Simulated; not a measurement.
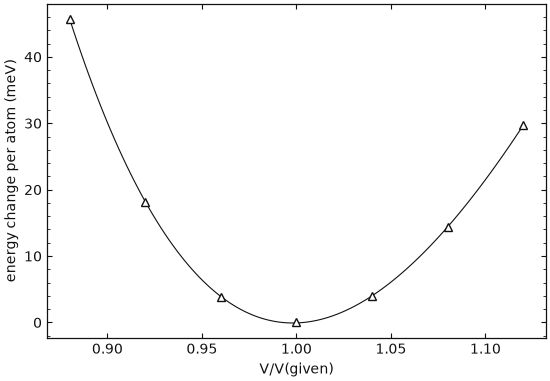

Plotted: energy change per atom against V/V(given).

Calculation: plane-wave DFT, scalar-relativistic PAW made under PBE with cores redone for the functional, no dispersion; the given relaxed cell is scaled uniformly, energy at zero smearing counts from the unscaled cell, pressure at the given Fermi-Dirac smearing is positive in compression. Level: RPBE, no spin polarisation.

### For which of these solids was it computed?
A. Pd, Pm-3m (No. 221), 18.5 Å³/atom
B. Ga, Fd-3m (No. 227), 26.6 Å³/atom
C. Ir, P6_3/mmc (No. 194), 14.8 Å³/atom

B, Ga: energy change per atom from 0.00 meV to 45.74 meV, V0 26.57 Å³/atom, B0 30.5 GPa. The others give: Ir, energy change per atom from 0 meV to 275 meV, V0 14.74 Å³/atom, B0 327 GPa; Pd, energy change per atom from 0 meV to 110 meV, V0 18.44 Å³/atom, B0 105 GPa.

Cost: 21 timed runs behind this (RPBE equation of state) needed 0.6 to 1.7 s of wall time each (median 1.2 s), on 2 threads of various AMD EPYC and Intel Xeon processors. The hosts were shared, so the times are rough. The program was a development build.
